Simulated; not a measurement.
Band-structure calculation of HfTiO4 (part 2 of 2)

The same run, continued: HfTiO4 (P-42₁m, 12 atoms in the cell); DFT, r2SCAN, plane waves, PAW, no spin polarisation; cutoff 500 eV, 6×6×4 k-mesh, fixed occupations. The structure was built on a prototype by a generator; it need not be a known phase. The geometry comes from this level: r2SCAN.

Geometry of the input (Å; fractional positions):
```
4.7176  0.0000  0.0000
0.0000  4.7176  0.0000
0.0000  0.0000  6.1832
Ti 0.0000  0.5000  0.1184
Ti 0.5000  0.0000  0.8816
O  0.6990  0.8010  0.1117
O  0.3010  0.1990  0.1117
O  0.8010  0.3010  0.8883
O  0.1990  0.6990  0.8883
Hf 0.0000  0.5000  0.6285
Hf 0.5000  0.0000  0.3715
O  0.6905  0.8095  0.6374
O  0.3095  0.1905  0.6374
O  0.8095  0.3095  0.3626
O  0.1905  0.6905  0.3626
```

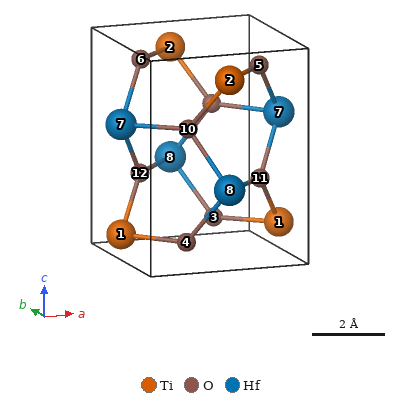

Figure 1. The structure as given in the input (ball-and-stick view of the cell of the calculation, seen slightly off an axis; atoms are numbered from 1 in the order of the input). An atom can appear more than once, as a periodic image.

**Output, continued**
```
  k-point 29: bands = ["-51.4525", "-51.4525", "-48.4452", "-48.4452", "-23.6955", "-23.6955", "-23.6208", "-23.6208", "-23.5387", "-23.5387", "-19.7066", "-19.7066", "-19.6564", "-19.6564", "-19.5046", "-19.5046", "-7.4442", "-7.4442", "-7.1167", "-7.1167", "-6.8973", "-6.8973", "-6.7599", "-6.7599", "0.2000", "0.2000", "0.2201", "0.2201", "0.2330", "0.2330", "0.2407", "0.2407", "0.2486", "0.2486", "0.2636", "0.2636", "0.2889", "0.2889", "5.6558", "5.6558", "5.9830", "5.9830", "6.0847", "6.0847", "6.3670", "6.3670", "7.8946", "7.8946", "8.0353", "8.0353", "8.5775", "8.5775", "8.8699", "8.8699", "9.1008", "9.1008", "9.1081", "9.1081", "9.1667", "9.1667", "9.6491", "9.6491", "13.7903", "13.7903", "13.9298", "13.9298", "14.2898", "14.2898", "15.9217"]
```

**File rho_z.tsv**
```
# z_ang	rho[e/angstrom^3]
# format = dft-planar-average/11
# lattice	4.717584782	0.000000000	0.000000000
# lattice	0.000000000	4.717584782	0.000000000
# lattice	0.000000000	0.000000000	6.183233371
# sites	12
# site	22	0.000000000	2.358792391	0.732398793
# site	22	2.358792391	0.000000000	5.450834578
# site	8	3.297386660	3.778990513	0.690811054
# site	8	1.420198122	0.938594269	0.690811054
# site	8	3.778990513	1.420198122	5.492422317
# site	8	0.938594269	3.297386660	5.492422317
# site	72	0.000000000	2.358792391	3.886430580
# site	72	2.358792391	0.000000000	2.296802791
# site	8	3.257589110	3.818788063	3.941459661
# site	8	1.459995672	0.898796719	3.941459661
# site	8	3.818788063	1.459995672	2.241773710
# site	8	0.898796719	3.257589110	2.241773710
0.000000	4.024529e-1
0.128817	4.578248e-1
0.257635	6.111366e-1
0.386452	8.154747e-1
0.515269	9.989498e-1
0.644087	1.102151e0
0.772904	1.099165e0
0.901722	9.914155e-1
1.030539	8.054593e-1
1.159356	5.974236e-1
1.288174	4.332349e-1
1.416991	3.569772e-1
1.545808	3.866533e-1
1.674626	5.340754e-1
1.803443	8.047045e-1
1.932260	1.165948e0
2.061078	1.528828e0
2.189895	1.777601e0
2.318713	1.823747e0
2.447530	1.647775e0
2.576347	1.312756e0
2.705165	9.350368e-1
2.833982	6.232785e-1
2.962799	4.313376e-1
3.091617	3.678042e-1
3.220434	4.313376e-1
3.349251	6.232785e-1
3.478069	9.350368e-1
3.606886	1.312756e0
3.735703	1.647775e0
3.864521	1.823747e0
3.993338	1.777601e0
4.122156	1.528828e0
4.250973	1.165948e0
4.379790	8.047045e-1
4.508608	5.340754e-1
4.637425	3.866533e-1
4.766242	3.569772e-1
4.895060	4.332349e-1
5.023877	5.974236e-1
5.152694	8.054593e-1
5.281512	9.914155e-1
5.410329	1.099165e0
5.539147	1.102151e0
5.667964	9.989498e-1
5.796781	8.154747e-1
5.925599	6.111366e-1
6.054416	4.578248e-1
```

**File v_z.tsv**
```
# z_ang	v_es[eV]	v_tot[eV]
# format = dft-planar-average/11
# xc	r2scan
# density_cutoff_ev	2000
# datasets	Ti=:simpson_from_first_knot:soft:shift=0	O=:simpson_from_first_knot:soft:shift=0	Hf=:simpson_from_first_knot:soft:shift=0
# lattice	4.717584782	0.000000000	0.000000000
# lattice	0.000000000	4.717584782	0.000000000
# lattice	0.000000000	0.000000000	6.183233371
# sites	12
# site	22	0.000000000	2.358792391	0.732398793
# site	22	2.358792391	0.000000000	5.450834578
# site	8	3.297386660	3.778990513	0.690811054
# site	8	1.420198122	0.938594269	0.690811054
# site	8	3.778990513	1.420198122	5.492422317
# site	8	0.938594269	3.297386660	5.492422317
# site	72	0.000000000	2.358792391	3.886430580
# site	72	2.358792391	0.000000000	2.296802791
# site	8	3.257589110	3.818788063	3.941459661
# site	8	1.459995672	0.898796719	3.941459661
# site	8	3.818788063	1.459995672	2.241773710
# site	8	0.898796719	3.257589110	2.241773710
0.000000	1.039623e1	-5.093436e-1
0.128817	9.638791e0	-1.441269e0
0.257635	8.200671e0	-3.316673e0
0.386452	6.748337e0	-5.162306e0
0.515269	5.534624e0	-6.675147e0
0.644087	4.853965e0	-7.516269e0
0.772904	4.855179e0	-7.469157e0
0.901722	5.528144e0	-6.623987e0
1.030539	6.696205e0	-5.019614e0
1.159356	8.126602e0	-2.978753e0
1.288174	9.585777e0	-9.750702e-1
1.416991	1.044264e1	1.898132e-1
1.545808	1.021773e1	-1.483476e-1
1.674626	8.947040e0	-1.942706e0
1.803443	7.180414e0	-4.420517e0
1.932260	5.543404e0	-6.841992e0
2.061078	4.268147e0	-8.767232e0
2.189895	3.555755e0	-9.788408e0
2.318713	3.503972e0	-9.862113e0
2.447530	4.092615e0	-9.039448e0
2.576347	5.180184e0	-7.361057e0
2.705165	6.594539e0	-5.079912e0
2.833982	8.180714e0	-2.658492e0
2.962799	9.318552e0	-9.063999e-1
3.091617	9.590379e0	-3.940172e-1
3.220434	9.318552e0	-9.063999e-1
3.349251	8.180714e0	-2.658492e0
3.478069	6.594539e0	-5.079912e0
3.606886	5.180184e0	-7.361057e0
3.735703	4.092615e0	-9.039448e0
3.864521	3.503972e0	-9.862113e0
3.993338	3.555755e0	-9.788408e0
4.122156	4.268147e0	-8.767232e0
4.250973	5.543404e0	-6.841992e0
4.379790	7.180414e0	-4.420517e0
4.508608	8.947040e0	-1.942706e0
4.637425	1.021773e1	-1.483476e-1
4.766242	1.044264e1	1.898132e-1
4.895060	9.585777e0	-9.750702e-1
5.023877	8.126602e0	-2.978753e0
5.152694	6.696205e0	-5.019614e0
5.281512	5.528144e0	-6.623987e0
5.410329	4.855179e0	-7.469157e0
5.539147	4.853965e0	-7.516269e0
5.667964	5.534624e0	-6.675147e0
5.796781	6.748337e0	-5.162306e0
5.925599	8.200671e0	-3.316673e0
6.054416	9.638791e0	-1.441269e0
```

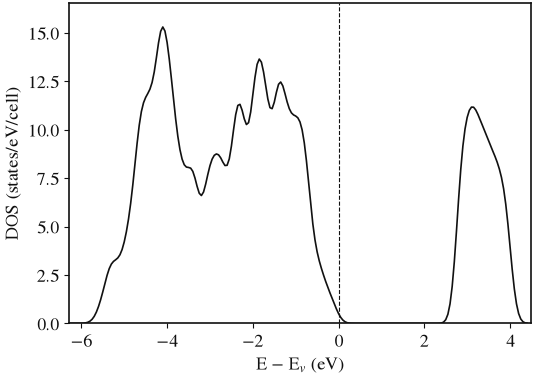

Figure 2. Density of states (the curve is built from the levels of the k mesh with Gaussians 0.3 eV wide, which also blur the band edges), with energies from the valence-band top. There is a gap of 2.72 eV on the k-point mesh. Small ripples come from the finite k-point mesh.

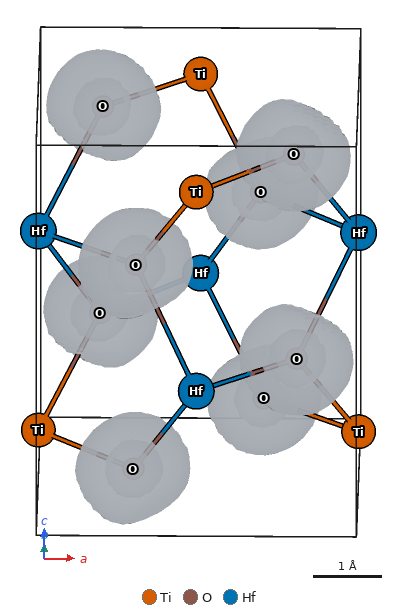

Figure 3. Isosurface of the ELF at 0.75 (grey), seen at an oblique angle. Only the valence region is drawn (cores and ρ < 0.01 e/Å³ removed). Sticks mark near contacts. The outline is the cell set on symmetry axes. Along the contacts the grid gives the following. Ti–O (1.95 Å): the ELF is about 0.20 at the midpoint. Hf–O (2.07 Å): the ELF peaks at about 0.85 in the valence shell of O, 0.6 Å from its nucleus, and drops to about 0.15 between the two atoms. The fields are those of the smooth PAW valence density.

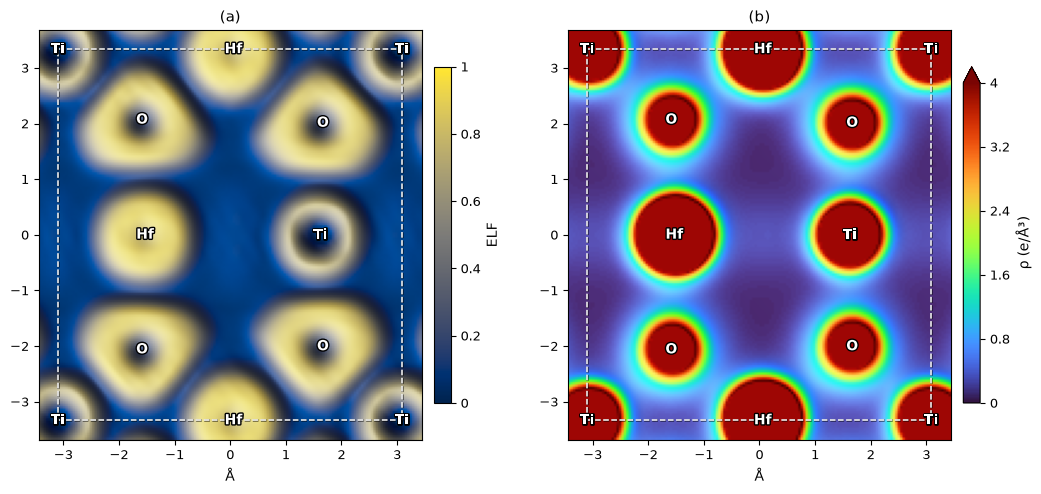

Figure 4. (a) electron localisation function; (b) valence charge density (pseudo) on the (11̄0) plane of the conventional cell. Atoms in the plane: Ti, O and Hf. Ti–O (1.95 Å): ρ is about 0.73 e/Å³ halfway; the ELF is about 0.20 at the midpoint. Hf–O (2.08 Å): ρ is about 0.77 e/Å³ halfway; the ELF peaks at about 0.80 in the valence shell of O, 0.6 Å from its nucleus, and drops to about 0.15 between the two atoms. Hf–Ti (3.03 Å): the density is about 0.22 e/Å³ at the midpoint; the ELF is about 0.10 at the midpoint. Ti–O (2.01 Å): the density is about 0.61 e/Å³ at the midpoint; the ELF is about 0.20 at the midpoint. Away from the nuclei the density in this plane falls to 0.05 e/Å³ at its lowest. The strong features right at Ti and Hf lie inside the PAW spheres (semicore, d or f shells) and say nothing about bonding.

**Summary**

- outcome: converged
- space group (tolerance 0.01 Å): P-42₁m (113)
- electrons treated: 124
- free energy: −41044.9455 eV
- Fermi energy: 10.649 eV
- gap on the k-point mesh: 2.72 eV
- pressure: −0.01 GPa
- largest force (length of the vector): 0.004 eV/Å
- wall time: 9 s (CPU time 7.8 s)
- peak memory: 1.4 GiB

**Notes**

Spin–orbit coupling is left out, which matters for Hf.

Hardware: one NVIDIA H100 GPU, with 2 threads of AMD EPYC 7R13 (Zen 3). The host was shared, and the program was a development build.
